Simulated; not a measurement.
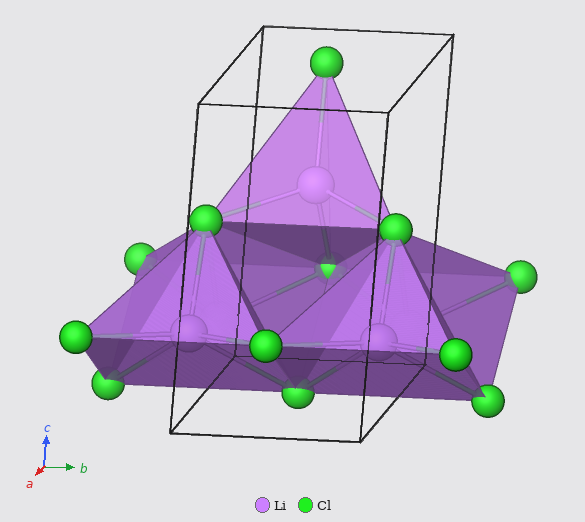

Shown here is a polyhedral view of the crystal, taken slightly off an axis. Lines trace the edges of the conventional unit cell. Some atoms of the next cells are drawn as well.

LiCl, space group Pm (No. 6), a = 6.249 Å, b = 3.601 Å, c = 6.281 Å, α = 90.00°, β = 115.98°, γ = 90.00°. The model was built from a structure type filled with these elements by a generator (whether the compound takes this form wasn't checked). Earlier steps of the study may have refined or changed the cell and positions. An electronic-structure calculation with the program was run on it.

This one geometry was computed with an electronic-structure code (DFT, plane waves, PAW) at three levels of theory: r2SCAN, PBEsol and PBE.

Question: How does the band gap change with the level of theory?

Answer: PBEsol: a gap of 5.39 eV, direct; PBE: a gap of 5.53 eV, direct; r2SCAN: a gap of 6.19 eV, direct.

Question: Collect the results in a table.

Answer:
| level | cutoff (eV) | k-mesh of the run's cell | gap (eV) | pressure (GPa) |
| --- | --- | --- | --- | --- |
| r2SCAN | 500 | 4×6×4 | 6.19 | -0.5 |
| PBEsol | 420 | 4×6×4 | 5.39 | -1.0 |
| PBE | 420 | 4×6×4 | 5.53 | 0.0 |

Gaps are taken on the k-mesh, the band path or extra points of each run.

Wall time of the runs with 6 atoms in the input: PBE single point, 1.7 min; PBEsol single point, 1.7 min; r2SCAN single point, 3.1 min. They ran on one thread of Arm Neoverse V1. The times give a sense of scale, and aren't a controlled comparison. The hosts were shared, and the program was a development build.
